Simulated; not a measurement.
System: SnTe, space group Fm-3m (No. 225) (one of a set of cubic test structures, which need not be the stable phase).

How it was computed, with a development build: equation of state of a cubic crystal from periodic Kohn-Sham density functional theory without spin; pressure corrected for the finite basis. Level: HSE06.

structure type rock salt; atoms in cell 2; space group number 225; lattice centring face-centred primitive; k mesh 4×4×4; occupation method Fermi–Dirac; occupation width 0.05 eV; wave cutoff 640 eV; datasets hand-made PAW; density tolerance 1e-10 eV; bands 23; density cutoff ratio 4; search for lower states default; exchange singularity regularized.

Describe the result: the energy above the lowest point against volume. The volume takes the values 30.29, 31.28, 32.26, 33.25, 34.24 Å³/atom.

The energy above the lowest point is 13.7 meV/atom at volume 30.29 Å³/atom and 16.2 meV/atom at 34.24 Å³/atom; the lowest computed point is at volume 32.26 Å³/atom (0.0 meV/atom), and no other minimum shows.

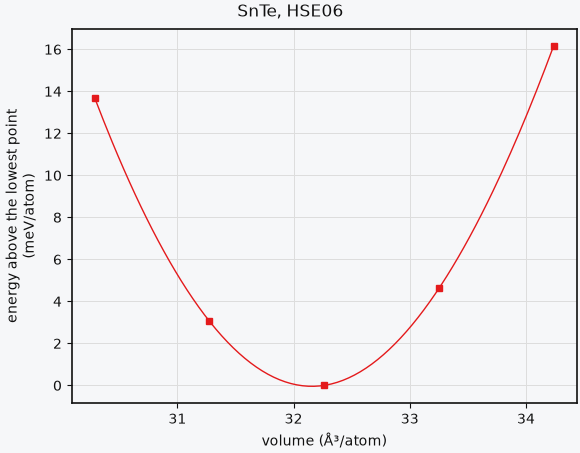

Keep in mind: coarse k-mesh, values are not converged in k.
